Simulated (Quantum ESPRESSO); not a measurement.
# Single-point calculation, with input and output: GaAs (part 2 of 2)

Continued. System: GaAs (Amm2, 2 atoms in the cell). Method: Kohn-Sham DFT of a periodic cell, PBE, SSSP 1.3 efficiency PBE, no spin polarisation (Quantum ESPRESSO 7.5); cutoff 952.4 eV, 5×8×8 k-mesh, fermi-dirac of 0.05 eV. The structure was made by a generator; it need not be a known phase. The volume is scaled by 1.06.

Geometry of the input (Å; fractional positions):
```
5.5633  0.0000  0.0000
0.0000  2.5024  2.1179
0.0000  -2.5024  2.1179
Ga 0.0000  0.1380  0.1380
As 0.0000  0.6943  0.6943
```

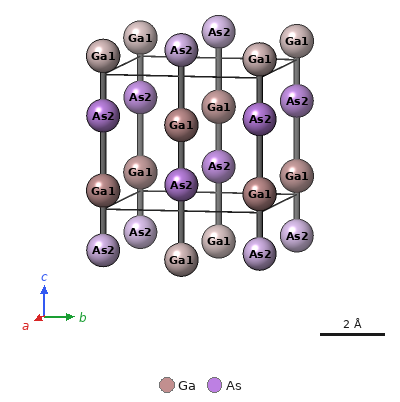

Figure 1. The structure (ball-and-stick view of the cell 2 times as large as that of the calculation, set on its symmetry axes, seen slightly off an axis; neighbours outside the cell are drawn fainter; atoms are numbered from 1 in the order of the input).

Output, continued:
```
          k = 0.0000 0.0000 0.3284 (  3925 PWs)   bands (ev):

   -12.2935 -11.7151 -11.6147 -11.5362 -11.3952  -9.2327  -0.2277   0.7857
     2.4896   6.9890   8.9172   9.6551  11.4433  14.0565  15.0182

          k = 0.0000-0.1390 0.4925 (  3931 PWs)   bands (ev):

   -12.1815 -11.6939 -11.6284 -11.5236 -11.4038  -8.7830  -1.8898   1.5283
     1.9037   7.7382   7.9416  10.2680  12.5589  13.2360  13.7949

          k = 0.0000-0.2779 0.6567 (  3931 PWs)   bands (ev):

   -12.1544 -11.6817 -11.6392 -11.4704 -11.4116  -8.0426  -3.6514   2.3161
     2.5614   6.1541   8.6332   9.5702  11.6091  12.2487  13.4063

          k = 0.0000 0.6948-0.4925 (  3928 PWs)   bands (ev):

   -12.1985 -11.6732 -11.6401 -11.4362 -11.4150  -7.5921  -4.3315   3.0273
     3.1669   5.5341   7.2453   9.8845  10.4834  11.2931  14.1623

          k = 0.0000 0.5558-0.3284 (  3927 PWs)   bands (ev):

   -12.2754 -11.6689 -11.6298 -11.4509 -11.4131  -8.1174  -3.1389   2.0999
     3.6907   6.2297   7.0163   8.5252  10.1649  12.7205  14.9575

          k = 0.0000 0.4169-0.1642 (  3928 PWs)   bands (ev):

   -12.3636 -11.6782 -11.6148 -11.4891 -11.4061  -8.7856  -0.9918   1.1617
     2.8578   7.0830   7.7392   9.1389   9.7063  13.6378  14.2871

          k = 0.0000 0.2779 0.0000 (  3941 PWs)   bands (ev):

   -12.4248 -11.7051 -11.6049 -11.5112 -11.3969  -9.2049   0.5937   0.9342
     2.4629   6.8292   8.3755   9.5874  10.8145  11.4409  14.1442

          k = 0.0000 0.0000 0.6567 (  3923 PWs)   bands (ev):

   -12.1582 -11.6525 -11.6367 -11.5196 -11.4130  -8.2012  -2.1939   0.0199
     2.2992   7.2018   8.3690   9.7801  11.5832  13.7682  14.1047

          k = 0.0000-0.1390 0.8209 (  3928 PWs)   bands (ev):

   -12.2214 -11.6407 -11.6206 -11.4736 -11.4218  -7.3350  -3.3004  -0.0975
     3.2236   6.2296   6.8361   9.9525  11.2494  12.2041  14.5670

          k = 0.0000 0.8337-0.3284 (  3923 PWs)   bands (ev):

   -12.3071 -11.6373 -11.6047 -11.4415 -11.4260  -6.9293  -3.6781   0.7293
     3.2942   4.6369   6.3417  10.3432  11.6464  11.8780  14.1816

          k = 0.0000 0.6948-0.1642 (  3941 PWs)   bands (ev):

   -12.3709 -11.6274 -11.6035 -11.4516 -11.4241  -7.5670  -2.2576   1.2020
     2.4078   3.7104   7.8812   9.0052  12.6197  13.3663  13.8328

          k = 0.0000 0.5558 0.0000 (  3919 PWs)   bands (ev):

   -12.3936 -11.6302 -11.6176 -11.4772 -11.4164  -8.3023  -0.4024   0.6743
     1.6074   5.0950   8.0727   9.2899  12.4790  12.5450  14.1701

          k = 0.0000 0.0000 0.9851 (  3924 PWs)   bands (ev):

   -12.3283 -11.6396 -11.5615 -11.4563 -11.4314  -6.3956  -2.7934  -1.6678
     3.7855   4.2230   6.6281  10.1014  11.1822  12.8360  13.1770

          k = 0.0000 0.9727-0.1642 (  3941 PWs)   bands (ev):

   -12.4062 -11.6356 -11.5378 -11.4386 -11.4356  -6.0554  -2.6373  -1.1894
     2.1253   3.6476   7.5286  10.2631  11.1758  12.6319  12.9863

          k = 0.0000 0.8337 0.0000 (  3932 PWs)   bands (ev):

   -12.4215 -11.6301 -11.5493 -11.4447 -11.4331  -6.7632  -1.4629  -0.7615
     1.8217   3.0041   8.3876   9.8872  11.1353  12.0943  14.9182

          k = 0.0000 0.0000-1.3134 (  3966 PWs)   bands (ev):

   -12.4445 -11.6353 -11.5139 -11.4392 -11.4327  -5.5245  -2.2658  -1.5641
     0.7396   3.8316   8.4132   9.6089  11.3606  12.2228  12.6724

          k = 0.2000 0.0000 0.0000 (  3954 PWs)   bands (ev):

   -12.4619 -11.7338 -11.5997 -11.5241 -11.3881  -9.4730   0.1139   1.6952
     4.3524   5.7242   7.3609   9.2432  11.7289  13.8655  14.4063

          k = 0.2000-0.1390 0.1642 (  3949 PWs)   bands (ev):

   -12.4032 -11.7233 -11.6053 -11.5228 -11.3920  -9.3519   0.3426   0.6175
     3.7785   6.7366   7.6873  10.2671  10.6197  12.9042  14.4314

          k = 0.2000-0.2779 0.3284 (  3937 PWs)   bands (ev):

   -12.2786 -11.7059 -11.6197 -11.5022 -11.4005  -8.9591  -1.6067   1.0145
     4.0171   7.6061   8.1879   8.5965  10.2987  14.0781  14.8367

          k = 0.2000-0.4169 0.4925 (  3928 PWs)   bands (ev):

   -12.1822 -11.7003 -11.6351 -11.4563 -11.4076  -8.3014  -3.6041   2.0418
     4.6732   6.2328   7.8010   9.0719  10.2603  12.7769  14.6707

          k = 0.2000 0.5558-0.6567 (  3938 PWs)   bands (ev):

   -12.1511 -11.7000 -11.6417 -11.4318 -11.4102  -7.8361  -4.5402   2.8438
     5.0594   5.1492   7.2103  10.1910  10.6078  11.6684  13.4768

          k = 0.2000 0.0000 0.3284 (  3941 PWs)   bands (ev):

   -12.2934 -11.7151 -11.6147 -11.5361 -11.3953  -9.2287  -0.2230   0.6650
     2.4937   7.5278   8.9447   9.6037  11.4524  13.7511  14.7269

          k = 0.2000-0.1390 0.4925 (  3932 PWs)   bands (ev):

   -12.1815 -11.6939 -11.6285 -11.5236 -11.4038  -8.7793  -1.8846   1.4093
     1.9083   7.6901   8.4689  10.2948  12.5738  12.9376  13.8829

          k = 0.2000-0.2779 0.6567 (  3938 PWs)   bands (ev):

   -12.1544 -11.6817 -11.6393 -11.4704 -11.4116  -8.0394  -3.6458   2.3199
     2.4547   5.9830   8.9617   9.8716  11.8451  12.4488  13.2878

          k = 0.2000 0.6948-0.4925 (  3934 PWs)   bands (ev):

   -12.1985 -11.6732 -11.6402 -11.4362 -11.4151  -7.5894  -4.3256   2.9368
     3.1709   5.3448   7.2676  10.3954  10.7982  11.6719  13.9507

          k = 0.2000 0.5558-0.3284 (  3936 PWs)   bands (ev):

   -12.2754 -11.6689 -11.6299 -11.4508 -11.4131  -8.1139  -3.1337   1.9900
     3.6941   6.2428   6.8371   9.1209  10.1982  13.2979  14.6272

          k = 0.2000 0.4169-0.1642 (  3930 PWs)   bands (ev):

   -12.3635 -11.6782 -11.6148 -11.4890 -11.4061  -8.7817  -0.9874   1.0445
     2.8633   7.2075   8.1286   9.0921   9.7264  13.6635  14.0005

          k = 0.2000 0.2779 0.0000 (  3939 PWs)   bands (ev):

   -12.4246 -11.7051 -11.6049 -11.5112 -11.3970  -9.2007   0.4734   0.9371
     2.4717   7.3419   8.4427   9.5934  10.7268  11.4537  13.8380

          k = 0.2000 0.0000 0.6567 (  3920 PWs)   bands (ev):

   -12.1582 -11.6525 -11.6368 -11.5195 -11.4131  -8.1978  -2.1884   0.0244
     2.1856   7.0410   8.8686   9.9546  11.2570  14.1198  14.3238

          k = 0.2000-0.1390 0.8209 (  3925 PWs)   bands (ev):

   -12.2214 -11.6408 -11.6206 -11.4736 -11.4219  -7.3320  -3.2947  -0.0930
     3.1296   6.0602   6.8634  10.5246  10.9438  12.9181  14.7123

          k = 0.2000 0.8337-0.3284 (  3927 PWs)   bands (ev):

   -12.3071 -11.6373 -11.6047 -11.4414 -11.4260  -6.9265  -3.6726   0.7334
     3.2099   4.6465   6.1583  10.7306  11.8649  12.2878  14.2004

          k = 0.2000 0.6948-0.1642 (  3941 PWs)   bands (ev):

   -12.3708 -11.6274 -11.6035 -11.4515 -11.4242  -7.5635  -2.2531   1.2059
     2.3043   3.7202   7.6915   9.6180  12.4123  13.4693  13.6486

          k = 0.2000 0.5558 0.0000 (  3932 PWs)   bands (ev):

   -12.3936 -11.6302 -11.6176 -11.4771 -11.4164  -8.2984  -0.3995   0.6804
     1.4949   5.1065   8.5058   9.3371  12.2241  12.5606  14.2346

          k = 0.2000 0.0000 0.9851 (  3936 PWs)   bands (ev):

   -12.3283 -11.6396 -11.5615 -11.4562 -11.4315  -6.3929  -2.7876  -1.6634
     3.7146   4.2324   6.4569   9.7656  11.7764  13.4038  14.0189

          k = 0.2000 0.9727-0.1642 (  3941 PWs)   bands (ev):

   -12.4061 -11.6356 -11.5378 -11.4385 -11.4357  -6.0525  -2.6325  -1.1851
     2.1339   3.5754   7.3542   9.9001  11.8755  12.3483  13.7334

          k = 0.2000 0.8337 0.0000 (  3947 PWs)   bands (ev):

   -12.4215 -11.6302 -11.5493 -11.4446 -11.4331  -6.7597  -1.4596  -0.7569
     1.8307   2.9133   8.2057  10.3234  11.1114  11.8349  15.4593

          k = 0.2000 0.0000-1.3134 (  3942 PWs)   bands (ev):

   -12.4445 -11.6353 -11.5138 -11.4393 -11.4326  -5.5216  -2.2614  -1.5609
     0.7493   3.7677   8.2675   9.2696  11.0677  12.7879  13.5273

          k = 0.4000 0.0000 0.0000 (  3944 PWs)   bands (ev):

   -12.4615 -11.7338 -11.5997 -11.5241 -11.3881  -9.4662  -0.0644   1.6990
     4.3569   5.8336   8.7586   9.2585  10.9711  12.4132  13.8815

          k = 0.4000-0.1390 0.1642 (  3942 PWs)   bands (ev):

   -12.4029 -11.7233 -11.6053 -11.5228 -11.3920  -9.3452   0.1653   0.6235
     3.7847   6.9569   8.8935  10.2399  10.5531  11.8294  12.9468

          k = 0.4000-0.2779 0.3284 (  3932 PWs)   bands (ev):

   -12.2785 -11.7059 -11.6198 -11.5022 -11.4005  -8.9527  -1.5985   0.8388
     4.0225   7.8971   8.0627   9.7753  10.3685  12.2264  14.2801

          k = 0.4000-0.4169 0.4925 (  3931 PWs)   bands (ev):

   -12.1822 -11.7002 -11.6352 -11.4563 -11.4076  -8.2960  -3.5952   1.8766
     4.6784   5.9990   7.8251  10.0596  10.8939  13.0230  14.1626

          k = 0.4000 0.5558-0.6567 (  3932 PWs)   bands (ev):

   -12.1510 -11.7000 -11.6418 -11.4317 -11.4103  -7.8316  -4.5304   2.7059
     4.7975   5.1532   7.2262  10.8469  11.9445  12.4881  13.6277

          k = 0.4000 0.0000 0.3284 (  3946 PWs)   bands (ev):

   -12.2932 -11.7150 -11.6148 -11.5361 -11.3953  -9.2222  -0.2147   0.4864
     2.5003   8.5476   8.9745   9.9933  11.4685  11.9726  13.3792

          k = 0.4000-0.1390 0.4925 (  3935 PWs)   bands (ev):

   -12.1814 -11.6939 -11.6286 -11.5235 -11.4038  -8.7732  -1.8760   1.2341
     1.9154   7.5380   9.8272  10.5154  12.2788  12.6668  12.8599

          k = 0.4000-0.2779 0.6567 (  3933 PWs)   bands (ev):

   -12.1543 -11.6817 -11.6394 -11.4703 -11.4117  -8.0343  -3.6366   2.2931
     2.3287   5.7528   9.1814  11.1756  11.9701  12.6731  13.6564

          k = 0.4000 0.6948-0.4925 (  3942 PWs)   bands (ev):

   -12.1984 -11.6732 -11.6403 -11.4360 -11.4151  -7.5849  -4.3160   2.8006
     3.1772   5.0850   7.2937  10.8546  11.8408  13.1835  13.5552

          k = 0.4000 0.5558-0.3284 (  3939 PWs)   bands (ev):

   -12.2753 -11.6688 -11.6299 -11.4507 -11.4132  -8.1083  -3.1253   1.8268
     3.6993   6.2667   6.5993  10.0435  10.8371  13.0278  14.6812

          k = 0.4000 0.4169-0.1642 (  3932 PWs)   bands (ev):

   -12.3633 -11.6782 -11.6149 -11.4890 -11.4062  -8.7752  -0.9800   0.8714
     2.8715   7.2867   8.5799   9.5682  10.1205  12.2535  13.8064

          k = 0.4000 0.2779 0.0000 (  3930 PWs)   bands (ev):

   -12.4243 -11.7051 -11.6050 -11.5112 -11.3970  -9.1941   0.2971   0.9412
     2.4844   8.0765   9.0859   9.6030  10.6655  11.4733  12.0052

          k = 0.4000 0.0000 0.6567 (  3938 PWs)   bands (ev):

   -12.1582 -11.6525 -11.6369 -11.5194 -11.4131  -8.1922  -2.1794   0.0316
     2.0172   6.8506   9.3503  10.8735  11.1198  13.4430  14.4448

          k = 0.4000-0.1390 0.8209 (  3938 PWs)   bands (ev):

   -12.2213 -11.6409 -11.6206 -11.4735 -11.4219  -7.3273  -3.2855  -0.0857
     2.9878   5.8338   6.8909  10.5066  12.2103  14.4244  14.5262

          k = 0.4000 0.8337-0.3284 (  3943 PWs)   bands (ev):

   -12.3070 -11.6374 -11.6047 -11.4413 -11.4261  -6.9219  -3.6636   0.7402
     3.0818   4.6633   5.9019  10.9641  12.8823  13.7301  14.2528

          k = 0.4000 0.6948-0.1642 (  3932 PWs)   bands (ev):

   -12.3707 -11.6274 -11.6035 -11.4514 -11.4242  -7.5577  -2.2456   1.2123
     2.1494   3.7356   7.4620  10.9492  12.3112  13.2339  13.5552

          k = 0.4000 0.5558 0.0000 (  3934 PWs)   bands (ev):

   -12.3934 -11.6302 -11.6176 -11.4770 -11.4165  -8.2921  -0.3947   0.6911
     1.3273   5.1236   8.7665  10.4452  11.8758  12.4916  13.0297

          k = 0.4000 0.0000 0.9851 (  3938 PWs)   bands (ev):

   -12.3282 -11.6397 -11.5615 -11.4561 -11.4315  -6.3887  -2.7783  -1.6562
     3.6059   4.2478   6.2155   9.3736  13.1836  14.2805  15.1252

          k = 0.4000 0.9727-0.1642 (  3939 PWs)   bands (ev):

   -12.4060 -11.6357 -11.5378 -11.4384 -11.4358  -6.0478  -2.6248  -1.1782
     2.1481   3.4641   7.1105   9.5349  11.9831  13.5853  15.4353

          k = 0.4000 0.8337 0.0000 (  3939 PWs)   bands (ev):

   -12.4214 -11.6302 -11.5492 -11.4445 -11.4332  -6.7542  -1.4544  -0.7495
     1.8458   2.7753   7.9844  10.3894  11.3816  12.4982  14.7649

          k = 0.4000 0.0000-1.3134 (  3936 PWs)   bands (ev):

   -12.4444 -11.6354 -11.5138 -11.4393 -11.4324  -5.5170  -2.2544  -1.5557
     0.7652   3.6685   8.0576   8.8750  10.7150  14.3036  15.4354

     the Fermi energy is     3.9175 ev

!    total energy              =    -295.86660544 Ry
     estimated scf accuracy    <          1.2E-10 Ry
     smearing contrib. (-TS)   =      -0.00039471 Ry
     internal energy E=F+TS    =    -295.86621074 Ry

     The total energy is F=E-TS. E is the sum of the following terms:
     one-electron contribution =    -177.11039151 Ry
     hartree contribution      =     102.22077366 Ry
     xc contribution           =     -47.73191285 Ry
     ewald contribution        =     -61.64622142 Ry
     one-center paw contrib.   =    -111.59845862 Ry

     convergence has been achieved in  11 iterations

     Forces acting on atoms (cartesian axes, Ry/au):

     atom    1 type  1   force =     0.00000000   -0.00000000    0.43330089
     atom    2 type  2   force =     0.00000000    0.00000000   -0.43330089

     Total force =     0.612780     Total SCF correction =     0.000012

     Computing stress (Cartesian axis) and pressure

          total   stress  (Ry/bohr**3)                   (kbar)     P=      303.20
  -0.00000887   0.00000000   0.00000000           -1.30        0.00        0.00
   0.00000000   0.00103704  -0.00000000            0.00      152.55       -0.00
   0.00000000  -0.00000000   0.00515526            0.00       -0.00      758.36

=------------------------------------------------------------------------------=
   JOB DONE.
=------------------------------------------------------------------------------=
```

Results in brief:

```json
{"quantity": "outcome", "value": "converged"}
{"quantity": "space group (tolerance 0.01 Å)", "value": "Amm2 (38)"}
{"quantity": "electrons treated", "value": "18"}
{"quantity": "free energy", "value": "−4025.4702 eV"}
{"quantity": "Fermi energy", "value": "3.917 eV"}
{"quantity": "gap on the k-point mesh", "value": "none (metallic)"}
{"quantity": "pressure", "value": "30.32 GPa"}
{"quantity": "largest force (length of the vector)", "value": "11.141 eV/Å"}
{"quantity": "hardware", "value": "1 thread of Intel Xeon @ 2.50GHz (Skylake/Cascade Lake), 12 GiB of memory available, shared host"}
{"quantity": "wall time", "value": "2.2 min"}
{"quantity": "peak memory", "value": "0.4 GiB"}
```
